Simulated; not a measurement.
Structure (in its standard cell), the input geometry of an electronic-structure calculation (not necessarily at equilibrium); the starting structure was generated, so it need not be a known form of this composition:

```cif
data_structure
_symmetry_space_group_name_H-M 'Pm-3n'
_symmetry_Int_Tables_number 223
_cell_length_a 5.0723
_cell_length_b 5.0723
_cell_length_c 5.0723
_cell_angle_alpha 90.000
_cell_angle_beta 90.000
_cell_angle_gamma 90.000
_cell_volume 130.50
loop_
_atom_site_label
_atom_site_type_symbol
_atom_site_symmetry_multiplicity
_atom_site_Wyckoff_symbol
_atom_site_fract_x
_atom_site_fract_y
_atom_site_fract_z
_atom_site_occupancy
Al1 Al 2 a 0.00000 0.00000 0.00000 1
Al2 Al 6 c 0.25000 0.00000 0.50000 1
```

Predict the [111] zone-axis pattern (300 kV, kinematic, B = 0.5 Å²).

The spots form a hexagonal net with both shortest vectors at d = 3.59 Å, 60.0° apart. They are -1 1 0 (itself too weak to see) and -1 0 1 (itself too weak to see). The pattern has symmetry 6mm. Reflections such as 0 1 -1, 1 -1 0, 1 0 -1 are allowed by the space group alone, but for these atoms absent or too weak to see.

Strongest reflections with d > 1.07 Å, one of each family (|F|² from tabulated Gaussian fits of the electron scattering factors, times a small damping for the curvature of the Ewald sphere):

```csv
hkl,d (Å),I (strongest = 100)
2 -1 -1,2.071,100
3 -1 -2,1.356,30
```

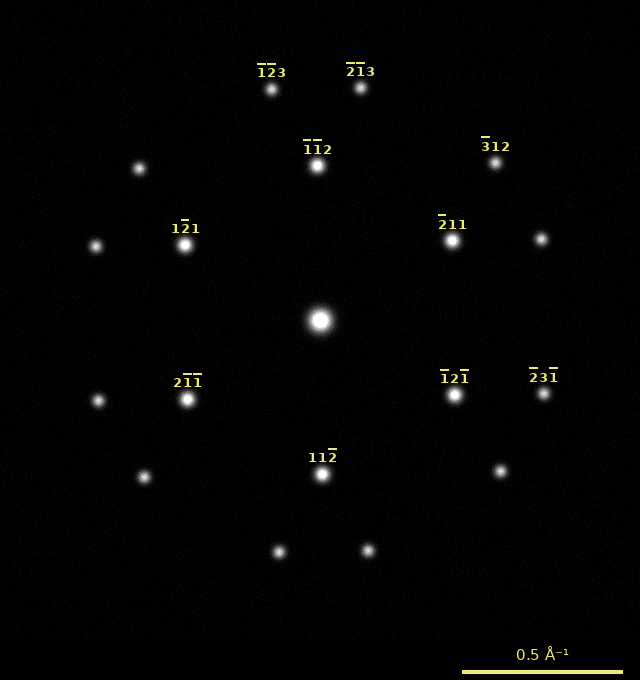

Calculated pattern, seen from the source side with [111] pointing towards the source.

Timing: the calculation behind this (8 atoms in its input) needed 8.4 s (wall time) on 2 threads (processor not recorded). The program was a development build.
